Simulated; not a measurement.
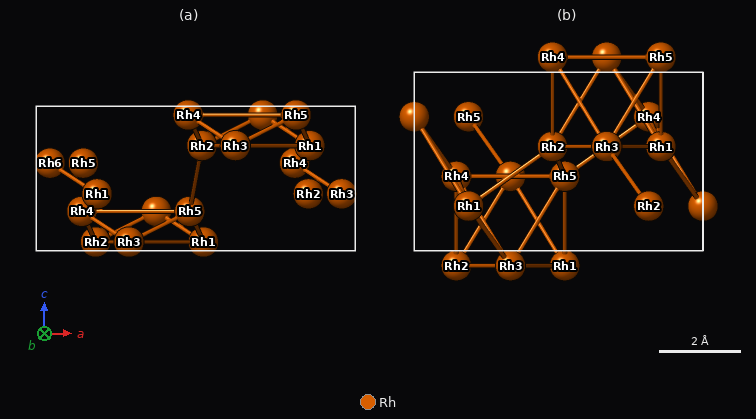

The structure of a crystal of Rh (built on the S_148 type) (coarse preliminary run) before (left) and after (right) a relaxation, at one scale.

Style: ball-and-stick. Shown: the conventional cell (3 times the calculation's cell), along the b axis. Lengths and directions refer to the drawn axes.

Case: S type (R-3, No. 148).

The calculation used an electronic-structure code, DFT PBE, scalar-relativistic, plane waves, PAW. (plane-wave cutoff 420 eV; k-point mesh 6 × 6 × 6; occupations gaussian; smearing width 0.1 eV; no spin polarisation; cell and atoms relaxed; force threshold 0.04 eV/Å; at most 70 steps)

> What changed between the two?

After 10 accepted moves (12 points after the start) the energy has fallen by 7855 meV per atom. Largest force component: 33 eV/Å at the start, 0.01 eV/Å at the end. Pressure: 238.65 GPa at the start and 0.04 GPa at the end. At 2 points the geometry stayed and the basis and grid were re-selected for the new cell (energy shift of 21.3 meV per atom at most each time). The largest moves relative to the cell, 0.73 Å, are those of Rh1, Rh2, Rh3, Rh4, Rh5 and Rh6. Rh5 goes along [1 1 3]. The drawn cell changes as follows: a = b 9.132 → 8.260 Å (−9.5 %), c 3.584 → 4.430 Å (+23.6 %); the volume changes by +1.1 %. Near-neighbour distances that change, for instance: Rh1–Rh4 3.657 → 2.699 Å, Rh1–Rh5 1.753 → 2.704 Å, Rh1–Rh5 (another image) 3.236 → 2.704 Å, Rh1–Rh2 2.921 → 2.552 Å. New near contacts form: Rh1–Rh4 (3.66 → 2.70 Å), Rh2–Rh5 (3.66 → 2.70 Å), Rh3–Rh6 (3.66 → 2.70 Å). Bond angles that change, for instance: Rh5–Rh1–Rh6 102.6° → 59.6°, Rh3–Rh1–Rh4 106.2° → 83.6°, Rh4–Rh1–Rh6 161.3° → 140.5°. The space group (tolerance 0.01 Å) goes from R-3 (No. 148) to R-3c (No. 167). The run took about 60 core-seconds on a shared host.
